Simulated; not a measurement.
System: InAs.

Input

```
crystal:
  lattice:
    - [0.0, 3.1462281829, 3.1462281829]
    - [3.1462281829, 0.0, 3.1462281829]
    - [3.1462281829, 3.1462281829, 0.0]
  atoms:
    - { symbol: In, position: [0.0, 0.0, 0.0] }
    - { symbol: As, position: [0.25, 0.25, 0.25] }
kpoints:
  mp_grid: { grid: [8, 8, 8] }
  band_path:
    path:
      - [0.0, 0.0, 0.0]
      - [-0.5, -0.5, 0.0]
      - [-0.375, -0.375, 0.25]
      - [-0.375, 0.0, 0.375]
      - [0.0, 0.0, 0.5]
      - [-0.5, -0.25, 0.25]
    npoints: 1
hamiltonian:
  xc: r2scan
scf:
  occupations: { method: fermi_dirac, width: 0.02 }
  n_extra_bands: 4
output:
  forces: true
  stress: true
  eigenvalues: true
  write_density: true
  write_potential: true
  elf: true
  volumetric_format: npy
```

Command:

```sh
dft run input.yaml --threads 4 --pin off --max-ram 4608MiB --backend cpu --events-out ev --progress --plain --runs-dir out
```

Below, planes, directions and counts refer to the conventional cell (a = 6.29 Å, b = 6.29 Å, c = 6.29 Å, α = 90.00°, β = 90.00°, γ = 90.00°).

Space group F-43m; started from the zincblende prototype, which need not be the ambient phase; changed on purpose from its base cell (hydrostatic strain +3.0%); computed pressure about −4 GPa in this cell.

The calculation used DFT, r2SCAN, plane waves, PAW.

Q: What will maps of the valence pseudo-density and electron localisation function show?

A: In–As (2.72 Å): ρ at the midpoint is about 0.36 e/Å³; the ELF peaks at about 0.75 between the atoms: a shared electron pair.

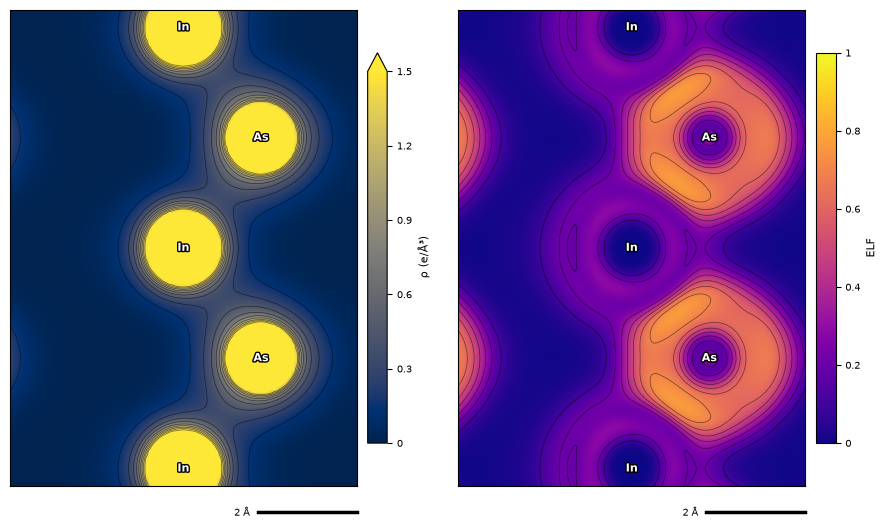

Computed valence pseudo-density and electron localisation function on the (101) plane of the conventional cell, in this order. 

Timing: the r2SCAN single point behind this (2 atoms in its input) needed 6.3 s of wall time on 4 threads of Intel Xeon at 2.5 GHz (Skylake/Cascade Lake), with a peak memory of 0.61 GiB. The host was shared, and the program was a development build.
